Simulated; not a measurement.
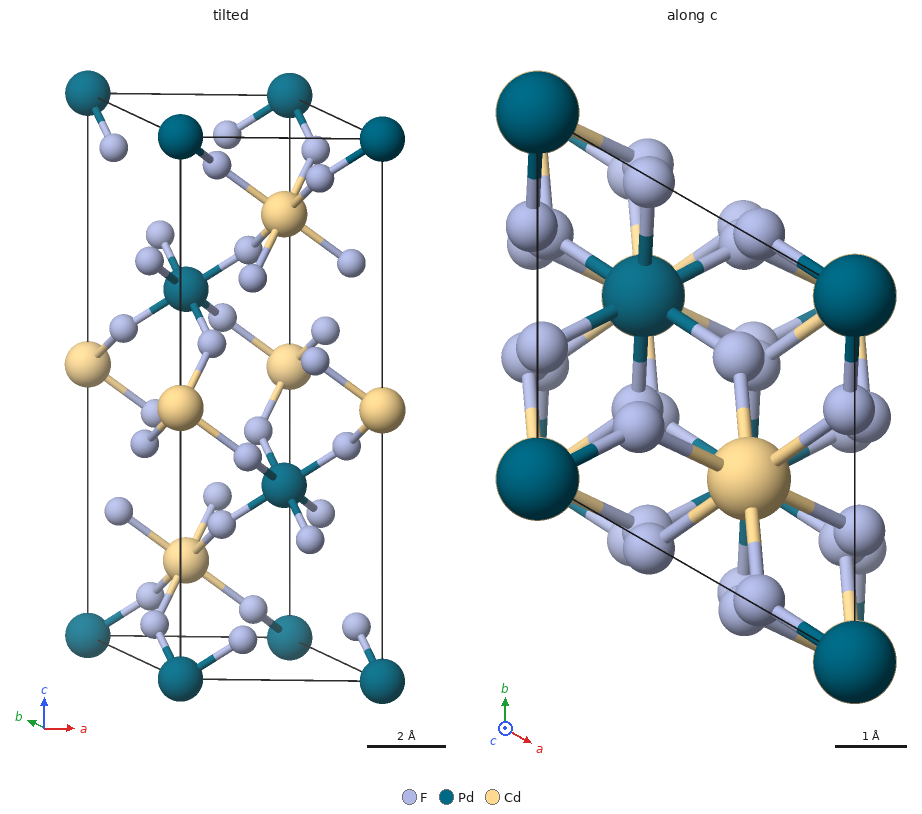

The image is a ball-and-stick drawing of a crystal, viewed slightly off an axis and along the c axis. Thin lines show the conventional unit cell, with boundary atoms drawn in all their periodic places. Cell: a = 5.19 Å, b = 5.19 Å, c = 14.34 Å, α = 90.00°, β = 90.00°, γ = 120.00°.

The model is a generated cell, made by putting these elements into a known structure type (the compound may or may not exist in this form); its atoms and cell weren't optimised. The program was used for an electronic-structure calculation on it.

> What structure is drawn here?

Formula: CdPdF6. The structure has R-3 (No. 148) symmetry and a rhombohedral (trigonal R) lattice. In the cell are 3 Cd, 3 Pd, 18 F, which makes 3 formula units. Around each F lies one Pd and one Cd in a bent arrangement (about 1.9 Å to Pd, 2.2 Å to Cd). Pd is coordinated by six F in an octahedral arrangement at about 1.9 Å. The neighbours of Cd are six F in an octahedral arrangement at about 2.2 Å. The bonds build a three-dimensional framework.

Theory: DFT, PAW plane waves, PBE. Numerical settings: plane waves to 420 eV, k-points about 0.24 Å⁻¹ apart, cold smearing of 0.054 eV, no spin polarisation.

> How large a gap does the method give, if there is one?

A semiconductor at this level, with a gap of 1.70 eV on the k-mesh.

> How charged are the atoms, by the Bader scheme?

Cd +1.54 e; Pd +1.81 e; F -0.56 e.

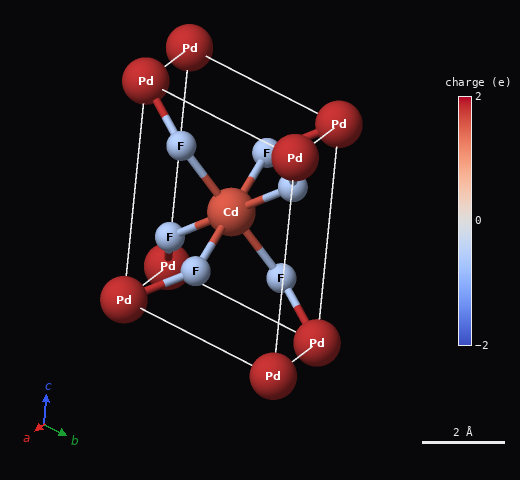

The atoms coloured by those charges. The run's cell of 8 atoms is drawn, so axes and origin can differ from the first picture.

> Is this the optimised geometry for these settings?

No. The largest force is 0.54 eV/Å, on F. The pressure is 5.0 GPa, so the cell would expand.

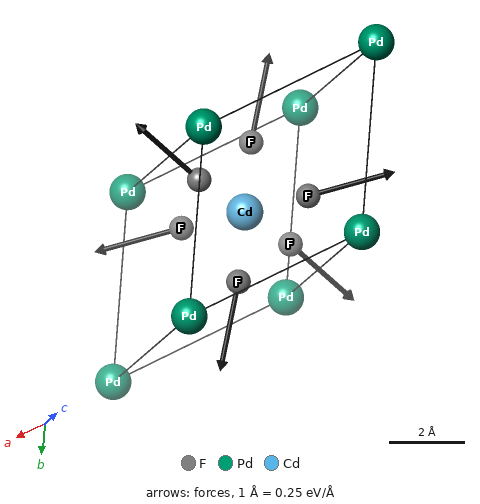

The forces as arrows. The run's cell of 8 atoms is drawn, so axes and origin can differ from the first picture.

Time and hardware: the run behind this (8 atoms in its input) needed 69 s of wall time on one thread (processor not recorded). The program was a development build.
